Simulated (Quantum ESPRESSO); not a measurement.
Single-point calculation, with input and output: PdS2 (part 1 of 2)

PdS2 (P-3m1, 3 atoms in the cell), computed with Kohn-Sham DFT of a periodic cell, PBE, DFT+U, JTH 2.0 PBE, spin-polarised (Quantum ESPRESSO 7.5).

The structure was built on a prototype by a generator; it need not be a known phase.

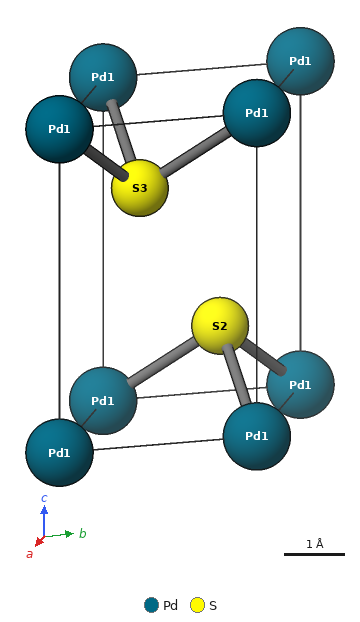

Figure 1. The structure as given in the input (ball-and-stick view of the cell of the calculation, seen slightly off an axis; atoms are numbered from 1 in the order of the input).

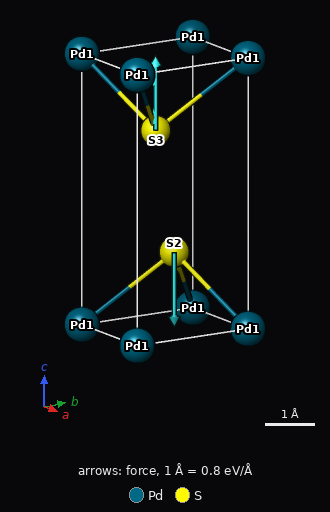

Figure 2. Forces on the atoms as teal arrows (ball-and-stick view of the cell of the calculation, seen slightly off an axis; atoms are numbered from 1 in the order of the input); the smallest are left out. The largest act on S2, S3 (1.27 eV/Å). 

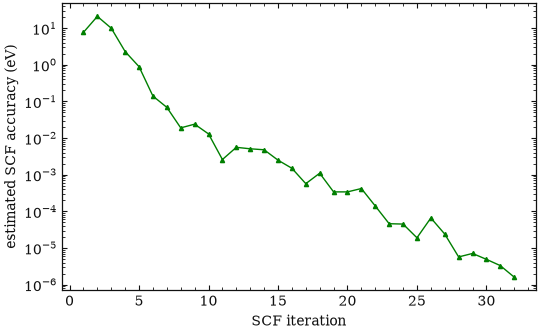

Figure 3. Convergence of the self-consistent field: estimated SCF accuracy against the iteration. The field takes 32 iterations in all.

These pictures come from the run below.

**The input**
```
&CONTROL
  calculation = 'scf'
  prefix = 'pwscf'
  outdir = './tmp'
  pseudo_dir = './pseudo'
  tprnfor = .true.
  disk_io = 'low'
/
&SYSTEM
  ibrav = 0
  nat = 3
  ntyp = 2
  ecutwfc = 36
  ecutrho = 216
  nbnd = 25
  occupations = 'smearing'
  smearing = 'gaussian'
  degauss = 0.00367493
  nspin = 2
  starting_magnetization(1) = 0.2222
  starting_magnetization(2) = 0
  nosym = .true.
/
&ELECTRONS
  conv_thr = 1.2d-07
  electron_maxstep = 120
  mixing_beta = 0.3
  mixing_ndim = 12
  startingpot = 'file'
/
ATOMIC_SPECIES
Pd   106.4200 Pd.GGA_PBE-JTH.UPF
S     32.0600 S.GGA_PBE-JTH.UPF
CELL_PARAMETERS angstrom
   3.5140515100    0.0000000000    0.0000000000
  -1.7570257500    3.0432578800    0.0000000000
   0.0000000000    0.0000000000    5.6688944100
ATOMIC_POSITIONS crystal
Pd     0.0000000000    0.0000000000    0.0000000000
S      0.3333333333    0.6666666667    0.2520000000
S      0.6666666667    0.3333333333    0.7480000000
K_POINTS automatic
3 3 2 0 0 0
HUBBARD {ortho-atomic}
U Pd-4d 7.0
```

**File pp_density.in**
```
&INPUTPP
  prefix = 'pwscf'
  outdir = './tmp'
  filplot = 'density.dat'
  plot_num = 0
/
&PLOT
  nfile = 1
  filepp(1) = 'density.dat'
  iflag = 3
  output_format = 6
  fileout = 'density.cube'
/
```

**File pp_potential.in**
```
&INPUTPP
  prefix = 'pwscf'
  outdir = './tmp'
  filplot = 'potential.dat'
  plot_num = 11
/
&PLOT
  nfile = 1
  filepp(1) = 'potential.dat'
  iflag = 3
  output_format = 6
  fileout = 'potential.cube'
/
```

**File pp_spin.in**
```
&INPUTPP
  prefix = 'pwscf'
  outdir = './tmp'
  filplot = 'spin.dat'
  plot_num = 6
/
&PLOT
  nfile = 1
  filepp(1) = 'spin.dat'
  iflag = 3
  output_format = 6
  fileout = 'spin.cube'
/
```

**File start.in**
```
&CONTROL
  calculation = 'scf'
  prefix = 'pwscf'
  outdir = './tmp'
  pseudo_dir = './pseudo'
  disk_io = 'nowf'
/
&SYSTEM
  ibrav = 0
  nat = 3
  ntyp = 2
  ecutwfc = 36
  ecutrho = 216
  nbnd = 25
  occupations = 'smearing'
  smearing = 'gaussian'
  degauss = 0.00367493
  nspin = 2
  starting_magnetization(1) = 0.2222
  starting_magnetization(2) = 0
  nosym = .true.
/
&ELECTRONS
  conv_thr = 1.2d-07
  electron_maxstep = 1
  mixing_beta = 0.3
  mixing_ndim = 12
  scf_must_converge = .false.
/
ATOMIC_SPECIES
Pd   106.4200 Pd.GGA_PBE-JTH.UPF
S     32.0600 S.GGA_PBE-JTH.UPF
CELL_PARAMETERS angstrom
   3.5140515100    0.0000000000    0.0000000000
  -1.7570257500    3.0432578800    0.0000000000
   0.0000000000    0.0000000000    5.6688944100
ATOMIC_POSITIONS crystal
Pd     0.0000000000    0.0000000000    0.0000000000
S      0.3333333333    0.6666666667    0.2520000000
S      0.6666666667    0.3333333333    0.7480000000
K_POINTS automatic
3 3 2 0 0 0
HUBBARD {ortho-atomic}
U Pd-4d 7.0
```

Command:
```bash
OMP_NUM_THREADS=1 pw.x -in start.in > start.out
cp occup.txt tmp/pwscf.save/occup.txt
OMP_NUM_THREADS=1 pw.x -in pw.in > pw.out
OMP_NUM_THREADS=1 pp.x -in pp_density.in > pp_density.out
OMP_NUM_THREADS=1 pp.x -in pp_potential.in > pp_potential.out
OMP_NUM_THREADS=1 pp.x -in pp_spin.in > pp_spin.out
```

**What the program printed**
```
This program is part of the open-source Quantum ESPRESSO suite
     for quantum simulation of materials; please cite
         "P. Giannozzi et al., J. Phys.:Condens. Matter 21 395502 (2009);
         "P. Giannozzi et al., J. Phys.:Condens. Matter 29 465901 (2017);
         "P. Giannozzi et al., J. Chem. Phys. 152 154105 (2020);
          URL
     in publications or presentations arising from this work. More details at

     file Pd.GGA_PBE-JTH.UPF: wavefunction(s)  4S 5S 4P 0P 4D 0D renormalized
     file S.GGA_PBE-JTH.UPF: wavefunction(s)  3S 0S 3P 0P renormalized

     G-vector sticks info
     --------------------
     sticks:   dense  smooth     PW     G-vecs:    dense   smooth      PW
     Sum         649     433    139                21915    11957    2069

     Using Slab Decomposition

     bravais-lattice index     =            0
     lattice parameter (alat)  =       6.6406  a.u.
     unit-cell volume          =     409.1117 (a.u.)^3
     number of atoms/cell      =            3
     number of atomic types    =            2
     number of electrons       =        30.00
     number of Kohn-Sham states=           25
     kinetic-energy cutoff     =      36.0000  Ry
     charge density cutoff     =     216.0000  Ry
     scf convergence threshold =      1.2E-07
     mixing beta               =       0.3000
     number of iterations used =           12  plain     mixing
     Exchange-correlation= SLA PW PBX PBC
                           (   1   4   3   4   0   0   0)
     Hubbard projectors: ortho-atomic
     Hubbard parameters of DFT+U (Dudarev formulation) in eV:
     U(Pd-4d) =  7.0000

     Internal variables: lda_plus_u =T, lda_plus_u_kind = 0

     Internal variables: orbital_resolved =F, hub_pot_fix =F, apply_U = F

     celldm(1)=   6.640595  celldm(2)=   0.000000  celldm(3)=   0.000000
     celldm(4)=   0.000000  celldm(5)=   0.000000  celldm(6)=   0.000000

     crystal axes: (cart. coord. in units of alat)
               a(1) = (   1.000000   0.000000   0.000000 )
               a(2) = (  -0.500000   0.866025   0.000000 )
               a(3) = (   0.000000   0.000000   1.613208 )

     reciprocal axes: (cart. coord. in units 2 pi/alat)
               b(1) = (  1.000000  0.577350 -0.000000 )
               b(2) = (  0.000000  1.154701  0.000000 )
               b(3) = (  0.000000 -0.000000  0.619883 )

     PseudoPot. # 1 for Pd read from file:
     Pd.GGA_PBE-JTH.UPF
     Pseudo is Projector augmented-wave + core cor, Zval = 18.0
     Generated using ATOMPAW code
     Shape of augmentation charge: SINC**2
     Using radial grid of 1083 points,  6 beta functions with:
                l(1) =   0
                l(2) =   0
                l(3) =   1
                l(4) =   1
                l(5) =   2
                l(6) =   2
     Q(r) pseudized with 0 coefficients

     PseudoPot. # 2 for S  read from file:
     S.GGA_PBE-JTH.UPF
     Pseudo is Projector augmented-wave + core cor, Zval =  6.0
     Generated using ATOMPAW code
     Shape of augmentation charge: SINC**2
     Using radial grid of  999 points,  4 beta functions with:
                l(1) =   0
                l(2) =   0
                l(3) =   1
                l(4) =   1
     Q(r) pseudized with 0 coefficients

     atomic species   valence    mass     pseudopotential
     Pd               18.00   106.42000     Pd( 1.00)
     S                 6.00    32.06000     S ( 1.00)

     Starting magnetic structure
     atomic species   magnetization
     Pd              0.222
     S               0.000

     No symmetry found

   Cartesian axes

     site n.     atom                  positions (alat units)
         1        Pd     tau(   1) = (   0.0000000   0.0000000   0.0000000  )
         2        S      tau(   2) = (   0.0000000   0.5773503   0.4065283  )
         3        S      tau(   3) = (   0.5000000   0.2886751   1.2066792  )

     number of k points=    10  Gaussian smearing, width (Ry)=  0.0037
                       cart. coord. in units 2pi/alat
        k(    1) = (   0.0000000   0.0000000   0.0000000), wk =   0.0555556
        k(    2) = (   0.0000000   0.0000000  -0.3099415), wk =   0.0555556
        k(    3) = (   0.0000000   0.3849002   0.0000000), wk =   0.1111111
        k(    4) = (   0.0000000   0.3849002  -0.3099415), wk =   0.1111111
        k(    5) = (   0.3333333   0.1924501   0.0000000), wk =   0.1111111
        k(    6) = (   0.3333333   0.1924501  -0.3099415), wk =   0.1111111
        k(    7) = (   0.3333333   0.5773503   0.0000000), wk =   0.1111111
        k(    8) = (   0.3333333   0.5773503  -0.3099415), wk =   0.1111111
        k(    9) = (   0.3333333  -0.1924501   0.0000000), wk =   0.1111111
        k(   10) = (   0.3333333  -0.1924501  -0.3099415), wk =   0.1111111

     Dense  grid:    21915 G-vectors     FFT dimensions: (  32,  32,  54)

     Smooth grid:    11957 G-vectors     FFT dimensions: (  25,  25,  45)

     Check: negative core charge=   -0.000022
     Generating pointlists ...
     new r_m :   0.2913 (alat units)  1.9342 (a.u.) for type    1
     new r_m :   0.2913 (alat units)  1.9342 (a.u.) for type    2

     The initial density is read from file :
     ./tmp/pwscf.save/charge-density

     negative rho (up, down):  5.615E-02 5.861E-02

     STARTING HUBBARD OCCUPATIONS:

     =================== HUBBARD OCCUPATIONS ===================
     ------------------------ ATOM    1 ------------------------
     Tr[ns(  1)] (up, down, total) =   5.00000  1.00000  6.00000
     Atomic magnetic moment for atom   1 =   4.00000
     SPIN  1
     eigenvalues:
       1.000  1.000  1.000  1.000  1.000
     eigenvectors (columns):
       1.000  0.000  0.000  0.000  0.000
       0.000  1.000  0.000  0.000  0.000
       0.000  0.000  1.000  0.000  0.000
       0.000  0.000  0.000  1.000  0.000
       0.000  0.000  0.000  0.000  1.000
     occupation matrix ns (before diag.):
       1.000  0.000  0.000  0.000  0.000
       0.000  1.000  0.000  0.000  0.000
       0.000  0.000  1.000  0.000  0.000
       0.000  0.000  0.000  1.000  0.000
       0.000  0.000  0.000  0.000  1.000
     SPIN  2
     eigenvalues:
       0.000  0.000  0.000  0.000  1.000
     eigenvectors (columns):
       1.000  0.000  0.000  0.000  0.000
       0.000  0.000  0.000  0.000  1.000
       0.000  1.000  0.000  0.000  0.000
       0.000  0.000  1.000  0.000  0.000
       0.000  0.000  0.000  1.000  0.000
     occupation matrix ns (before diag.):
       0.000  0.000  0.000  0.000  0.000
       0.000  1.000  0.000  0.000  0.000
       0.000  0.000  0.000  0.000  0.000
       0.000  0.000  0.000  0.000  0.000
       0.000  0.000  0.000  0.000  0.000

     Number of occupied Hubbard levels =    6.0000

     Atomic wfc used for Hubbard projectors are orthogonalized

     Starting wfcs are   34 randomized atomic wfcs

     Self-consistent Calculation

     iteration #  1     ecut=    36.00 Ry     beta= 0.30
     Davidson diagonalization with overlap
     c_bands:  3 eigenvalues not converged
     c_bands:  3 eigenvalues not converged
     c_bands:  1 eigenvalues not converged
     c_bands:  1 eigenvalues not converged
     c_bands:  1 eigenvalues not converged
     c_bands:  1 eigenvalues not converged
     c_bands:  4 eigenvalues not converged
     c_bands:  3 eigenvalues not converged
     c_bands:  1 eigenvalues not converged
     c_bands:  3 eigenvalues not converged
     c_bands:  1 eigenvalues not converged
     c_bands:  1 eigenvalues not converged
     c_bands:  1 eigenvalues not converged
     c_bands:  2 eigenvalues not converged
     ethr =  1.00E-05,  avg # of iterations = 19.9

     =================== HUBBARD OCCUPATIONS ===================
     ------------------------ ATOM    1 ------------------------
     Tr[ns(  1)] (up, down, total) =   4.80697  2.62190  7.42888
     Atomic magnetic moment for atom   1 =   2.18507
     SPIN  1
     eigenvalues:
       0.939  0.940  0.975  0.975  0.978
     eigenvectors (columns):
      -0.003 -0.000 -0.001  0.008 -1.000
      -0.365  0.511  0.771 -0.107 -0.001
       0.511  0.362 -0.106 -0.772 -0.007
       0.635  0.453  0.086  0.620  0.003
      -0.451  0.634 -0.622  0.085  0.002
     occupation matrix ns (before diag.):
       0.978 -0.000  0.000  0.000 -0.000
      -0.000  0.961  0.000  0.000 -0.017
       0.000  0.000  0.961 -0.017  0.000
       0.000  0.000 -0.017  0.953  0.000
      -0.000 -0.017  0.000  0.000  0.953
     SPIN  2
     eigenvalues:
       0.318  0.363  0.440  0.525  0.977
     eigenvectors (columns):
      -0.053  0.023  0.185 -0.981 -0.001
       0.001  0.181 -0.003  0.005 -0.983
       0.228 -0.016 -0.954 -0.193 -0.001
       0.972 -0.003  0.234 -0.009 -0.000
       0.008  0.983 -0.018  0.019  0.181
     occupation matrix ns (before diag.):
       0.522  0.000  0.018  0.007 -0.003
       0.000  0.956  0.001  0.000 -0.109
       0.018  0.001  0.436 -0.027  0.001
       0.007  0.000 -0.027  0.325 -0.001
      -0.003 -0.109  0.001 -0.001  0.383

     Number of occupied Hubbard levels =    7.4289

     negative rho (up, down):  5.800E-02 5.946E-02

     total energy              =    -643.68835123 Ry
     estimated scf accuracy    <       0.56948179 Ry

     total magnetization       =     2.47 Bohr mag/cell
     absolute magnetization    =     2.51 Bohr mag/cell

     iteration #  2     ecut=    36.00 Ry     beta= 0.30
     Davidson diagonalization with overlap
     ethr =  1.90E-03,  avg # of iterations =  1.0

     negative rho (up, down):  5.751E-02 5.898E-02

     total energy              =    -643.97109275 Ry
     estimated scf accuracy    <       1.55254786 Ry

     total magnetization       =     0.27 Bohr mag/cell
     absolute magnetization    =     0.64 Bohr mag/cell

     iteration #  3     ecut=    36.00 Ry     beta= 0.30
     Davidson diagonalization with overlap
     ethr =  1.90E-03,  avg # of iterations =  1.0

     negative rho (up, down):  5.645E-02 5.881E-02

     total energy              =    -644.11942389 Ry
     estimated scf accuracy    <       0.73245692 Ry

     total magnetization       =     0.32 Bohr mag/cell
     absolute magnetization    =     0.95 Bohr mag/cell

     iteration #  4     ecut=    36.00 Ry     beta= 0.30
     Davidson diagonalization with overlap
     ethr =  1.90E-03,  avg # of iterations =  1.0

     negative rho (up, down):  5.485E-02 5.986E-02

     total energy              =    -644.30350652 Ry
     estimated scf accuracy    <       0.17252208 Ry

     total magnetization       =     0.12 Bohr mag/cell
     absolute magnetization    =     1.27 Bohr mag/cell

     iteration #  5     ecut=    36.00 Ry     beta= 0.30
     Davidson diagonalization with overlap
     ethr =  5.75E-04,  avg # of iterations =  1.1

     negative rho (up, down):  5.453E-02 6.013E-02

     total energy              =    -644.32680621 Ry
     estimated scf accuracy    <       0.06524824 Ry

     total magnetization       =     0.06 Bohr mag/cell
     absolute magnetization    =     1.06 Bohr mag/cell

     iteration #  6     ecut=    36.00 Ry     beta= 0.30
     Davidson diagonalization with overlap
     ethr =  2.17E-04,  avg # of iterations =  1.1

     negative rho (up, down):  5.459E-02 6.012E-02

     total energy              =    -644.33847781 Ry
     estimated scf accuracy    <       0.01043993 Ry

     total magnetization       =     0.01 Bohr mag/cell
     absolute magnetization    =     1.02 Bohr mag/cell

     iteration #  7     ecut=    36.00 Ry     beta= 0.30
     Davidson diagonalization with overlap
     ethr =  3.48E-05,  avg # of iterations =  3.6

     negative rho (up, down):  5.481E-02 5.996E-02

     total energy              =    -644.34267981 Ry
     estimated scf accuracy    <       0.00505079 Ry

     total magnetization       =     0.02 Bohr mag/cell
     absolute magnetization    =     0.89 Bohr mag/cell

     iteration #  8     ecut=    36.00 Ry     beta= 0.30
     Davidson diagonalization with overlap
     ethr =  1.68E-05,  avg # of iterations =  1.9

     negative rho (up, down):  5.504E-02 5.957E-02

     total energy              =    -644.34515260 Ry
     estimated scf accuracy    <       0.00139743 Ry

     total magnetization       =     0.05 Bohr mag/cell
     absolute magnetization    =     0.74 Bohr mag/cell

     iteration #  9     ecut=    36.00 Ry     beta= 0.30
     Davidson diagonalization with overlap
     ethr =  4.66E-06,  avg # of iterations =  5.0

     negative rho (up, down):  5.515E-02 5.946E-02

     total energy              =    -644.34623538 Ry
     estimated scf accuracy    <       0.00177381 Ry

     total magnetization       =     0.02 Bohr mag/cell
     absolute magnetization    =     0.71 Bohr mag/cell

     iteration # 10     ecut=    36.00 Ry     beta= 0.30
     Davidson diagonalization with overlap
     ethr =  4.66E-06,  avg # of iterations =  1.0

     negative rho (up, down):  5.552E-02 5.912E-02

     total energy              =    -644.34648449 Ry
     estimated scf accuracy    <       0.00096109 Ry

     total magnetization       =     0.02 Bohr mag/cell
     absolute magnetization    =     0.66 Bohr mag/cell

     iteration # 11     ecut=    36.00 Ry     beta= 0.30
     Davidson diagonalization with overlap
     ethr =  3.20E-06,  avg # of iterations =  1.6

     negative rho (up, down):  5.585E-02 5.877E-02

     total energy              =    -644.34709705 Ry
     estimated scf accuracy    <       0.00018937 Ry

     total magnetization       =     0.03 Bohr mag/cell
     absolute magnetization    =     0.55 Bohr mag/cell

     iteration # 12     ecut=    36.00 Ry     beta= 0.30
     Davidson diagonalization with overlap
     ethr =  6.31E-07,  avg # of iterations =  2.2

     negative rho (up, down):  5.596E-02 5.867E-02

     total energy              =    -644.34732359 Ry
     estimated scf accuracy    <       0.00041325 Ry

     total magnetization       =     0.03 Bohr mag/cell
     absolute magnetization    =     0.49 Bohr mag/cell

     iteration # 13     ecut=    36.00 Ry     beta= 0.30
     Davidson diagonalization with overlap
     ethr =  6.31E-07,  avg # of iterations =  1.0

     negative rho (up, down):  5.598E-02 5.865E-02

     total energy              =    -644.34736632 Ry
     estimated scf accuracy    <       0.00037547 Ry

     total magnetization       =     0.03 Bohr mag/cell
     absolute magnetization    =     0.45 Bohr mag/cell

     iteration # 14     ecut=    36.00 Ry     beta= 0.30
     Davidson diagonalization with overlap
     ethr =  6.31E-07,  avg # of iterations =  1.0

     negative rho (up, down):  5.665E-02 5.808E-02

     total energy              =    -644.34689064 Ry
     estimated scf accuracy    <       0.00035234 Ry

     total magnetization       =     0.03 Bohr mag/cell
     absolute magnetization    =     0.45 Bohr mag/cell

     iteration # 15     ecut=    36.00 Ry     beta= 0.30
     Davidson diagonalization with overlap
     ethr =  6.31E-07,  avg # of iterations =  2.5

     negative rho (up, down):  5.681E-02 5.793E-02

     total energy              =    -644.34780065 Ry
     estimated scf accuracy    <       0.00018410 Ry

     total magnetization       =     0.02 Bohr mag/cell
     absolute magnetization    =     0.28 Bohr mag/cell

     iteration # 16     ecut=    36.00 Ry     beta= 0.30
     Davidson diagonalization with overlap
     ethr =  6.14E-07,  avg # of iterations =  1.4

     negative rho (up, down):  5.698E-02 5.778E-02

     total energy              =    -644.34782761 Ry
     estimated scf accuracy    <       0.00011308 Ry

     total magnetization       =     0.02 Bohr mag/cell
     absolute magnetization    =     0.23 Bohr mag/cell
```

Cost: the PBE+U single point behind this (3 atoms in its input) needed 2.1 min on one thread of Arm Neoverse N1. The host was shared with other jobs.
